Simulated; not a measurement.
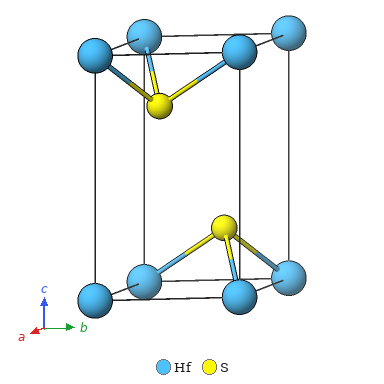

System: HfS₂, space group P-3m1 (No. 164) (cell built by us, not taken from a database). The picture shows the cell.

Input file:
```
crystal:
  lattice:
    - [3.6302959585, 0.0, 0.0]
    - [-1.8151479792, 3.1439285233, 0.0]
    - [0.0, 0.0, 6.1134924766]
  atoms:
    - { symbol: Hf, position: [0.0, 0.0, 0.0] }
    - { symbol: S, position: [0.3333333333, 0.6666666667, 0.2359339488] }
    - { symbol: S, position: [0.6666666667, 0.3333333333, 0.7640660512] }
kpoints:
  mp_grid: { grid: [6, 6, 4] }
hamiltonian:
  xc: r2scan
scf:
  occupations: { method: fixed }
dielectric: {}
```

Run as:
```bash
dft run input.yaml --threads 2 --pin off --max-ram 20275MiB --backend cpu --events-out ev --progress --plain --runs-dir out
```

Calculation: Born effective charges by linear response at the zone centre, in units of the proton charge, Cartesian axes of the given cell; DFT, r2SCAN, plane waves, PAW. Level: r2SCAN, no spin polarisation.

| setting | value |
| --- | --- |
| periodic directions | 3 |
| potentials | PAW |
| wave cutoff | 500 eV |
| k mesh | 6×6×4 |

Describe the result: the mean Born effective charge of each atom. The cases: Hf; S 1; S 2.

The largest in size is that of Hf, 4.92 e, and the charges add up to 0.00 e. Hf is the most anisotropic: its diagonal components run from 1.78 to 6.49 e. The Born charge xx, in e, is 6.493 for Hf, −3.246 for S 1 and −3.246 for S 2. The Born charge zz, in e, is 1.778 for Hf, −0.889 for S 1 and −0.889 for S 2.

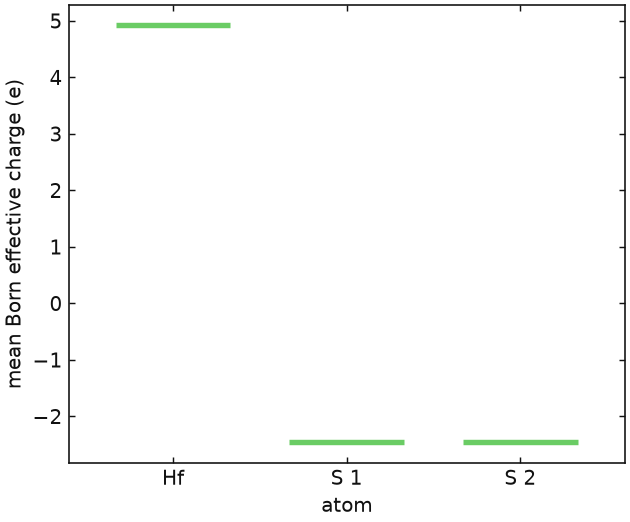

Time and hardware: the run behind this (3 atoms in its input) needed 2.2 min of wall time on 2 threads of AMD EPYC 7R13 (Zen 3), with a peak memory of 1.7 GiB. The host was shared with other jobs. The program was a development build.
